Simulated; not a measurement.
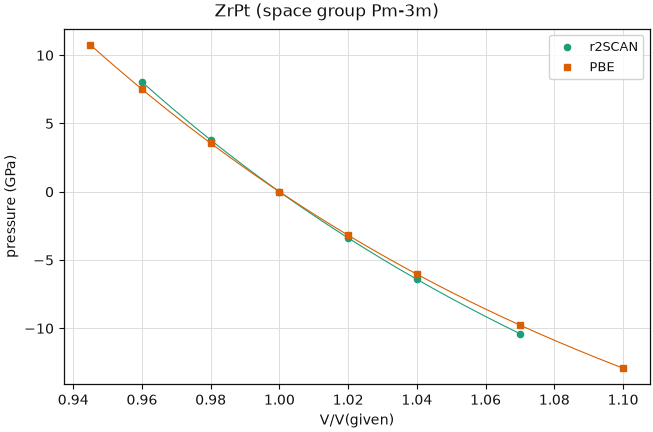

The picture above shows the pressure against V/V(given), with one curve for each functional, for ZrPt (space group Pm-3m).

Calculation: plane-wave density functional theory, PAW datasets, Gaussian smearing 0.05 eV: equation of state, the given cell scaled in volume with shape and atoms relaxed at each volume (as far as symmetry leaves them free); third-order Birch-Murnaghan fit. All runs: no spin polarisation.

- PAW set: soft_2
- k mesh: 10×10×10

Settings that differ: r2SCAN: wave cutoff 500 eV; PBE: wave cutoff 420 eV; V(given) differs: r2SCAN 18.65 Å³/atom, PBE 18.87 Å³/atom.

Question: Order the curves by fitted bulk modulus, smallest first.

Answer: PBE 169, r2SCAN 180 GPa.

Question: For r2SCAN: read off the course of the pressure.

Answer: It falls from 8.0 GPa at V/V(given) 0.96 to −10.4 GPa at 1.07, and changes sign near 1.00.

Time and hardware: 14 of the runs behind this (inputs of 2 atoms) took 1.4 to 15 s of wall time each (median 2.6 s), on 2 threads of Arm Neoverse V1. The hosts were shared with other jobs. The program was a development build.
